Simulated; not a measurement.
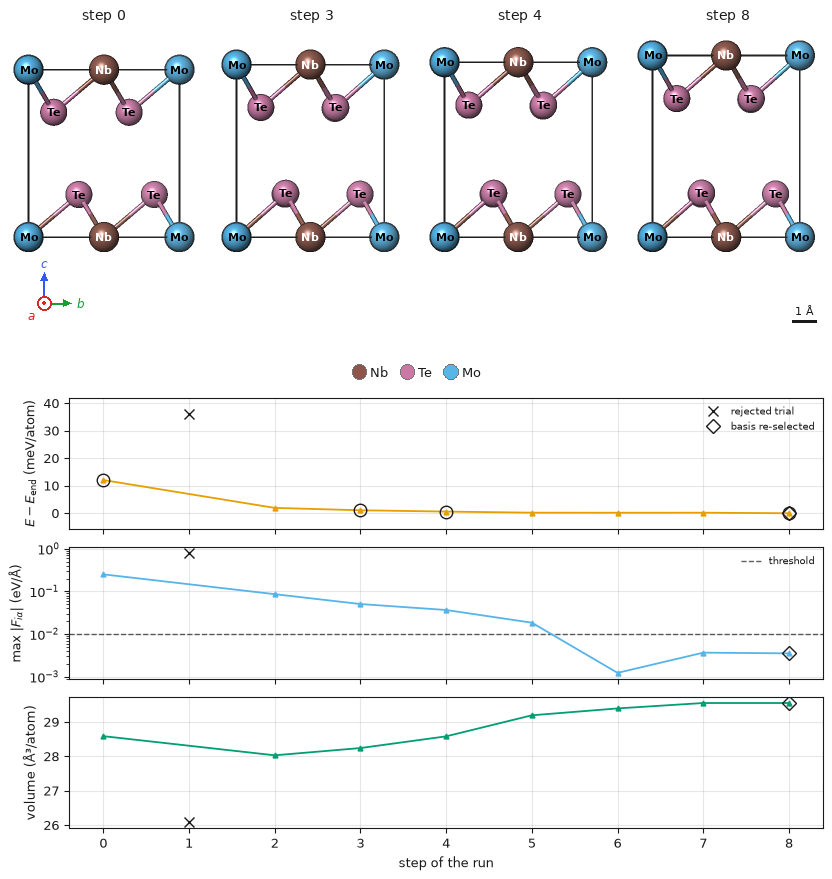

Frames of a relaxation of a crystal of Nb₃Te₈Mo (a generated structure, set up in P-3m1), marked on the history of the run. A ball-and-stick model of the cell of the calculation, seen along the a axis.

Computed with DFT PBE, scalar-relativistic, plane waves, PAW.

Input
```yaml
crystal:
  lattice:
    - [7.44317315, 0.0, 0.0]
    - [-3.72158658, 6.44597703, 0.0]
    - [0.0, 0.0, 7.15042318]
  atoms:
    - { symbol: Nb, position: [0.0, 0.5, 0.0] }
    - { symbol: Nb, position: [0.5, 0.5, 0.0] }
    - { symbol: Nb, position: [0.5, 0.0, 0.0] }
    - { symbol: Te, position: [0.33333333, 0.66666667, 0.74563223] }
    - { symbol: Te, position: [0.33333333, 0.16666667, 0.74563223] }
    - { symbol: Te, position: [0.83333333, 0.66666667, 0.74563223] }
    - { symbol: Te, position: [0.83333333, 0.16666667, 0.74563223] }
    - { symbol: Te, position: [0.16666667, 0.83333333, 0.25436777] }
    - { symbol: Te, position: [0.16666667, 0.33333333, 0.25436777] }
    - { symbol: Te, position: [0.66666667, 0.83333333, 0.25436777] }
    - { symbol: Te, position: [0.66666667, 0.33333333, 0.25436777] }
    - { symbol: Mo, position: [0.0, 0.0, 0.0], spin: 0.68 }
basis:
  ecutwfc: 420
kpoints:
  mp_grid: { grid: [6, 6, 6] }
hamiltonian:
  xc: pbe
scf:
  occupations: { method: gaussian, width: 0.1 }
output:
  forces: true
  stress: true
  eigenvalues: true
  populations: true
magnetization:
  spin_polarized: true
relax:
  adjacent_minimum: "off"
  f_tol: 0.01
  max_steps: 80
  cell: { stress_tol: 0.05 }
```

Command:
```bash
dft run input.yaml --threads 1 --pin off --max-ram 2560MiB --backend cpu --events-out ev --progress --plain --runs-dir out
```

**What happens along the run?**

Over 6 accepted moves (8 points after the start) the energy falls by 12.1 meV per atom. Largest force component: 0.25 eV/Å at the start, 0.0035 eV/Å at the end. The pressure goes from −1.64 to 0.02 GPa. The line search rejected the trial step at point 1 of the run, counted from 0. At 1 point the geometry stayed and the basis and grid were re-selected for the new cell (energy shift of 0.2 meV per atom at most each time). The largest moves relative to the cell, 0.13 Å, are those of Te5, Te6, Te7, Te8, Te9 and Te10. Te8 goes roughly along −c. Mo and Nb stay in place. The volume changes by +3.4 %, with a = b 7.443 → 7.266 Å (−2.4 %), c 7.150 → 7.757 Å (+8.5 %). Near-neighbour distances that change, for instance: Te10–Mo12 2.815 → 2.772 Å, Nb1–Te6 2.815 → 2.800 Å. Among the angles between lasting bonds that change: Nb1–Te4–Nb2 82.8° → 80.3°, Te4–Nb1–Te8 97.2° → 99.4°, Te4–Nb1–Te6 82.8° → 80.6°. The space group stays P-3m1 (No. 164). The program noted that the starting moments weren't kept. The run took 69 min on 1 thread of Intel(R) Xeon(R) Processor @ 2.50GHz (Skylake/Cascade Lake), on a shared host, peak memory 2 GiB. Energy changes below include the shifts from bases selected anew. From step 0 to 3: Te atoms move most (0.05 Å), volume −1.2 %, energy −11.0 meV per atom. From step 3 to 4: Te atoms move most (0.02 Å), volume +1.2 %, energy −0.5 meV per atom. From step 4 to 8: Te atoms move most (0.07 Å), volume +3.4 %, energy −0.6 meV per atom.

Limits of the set-up: without a dispersion correction the spacing of layers or molecules that only dispersion holds together is unreliable.
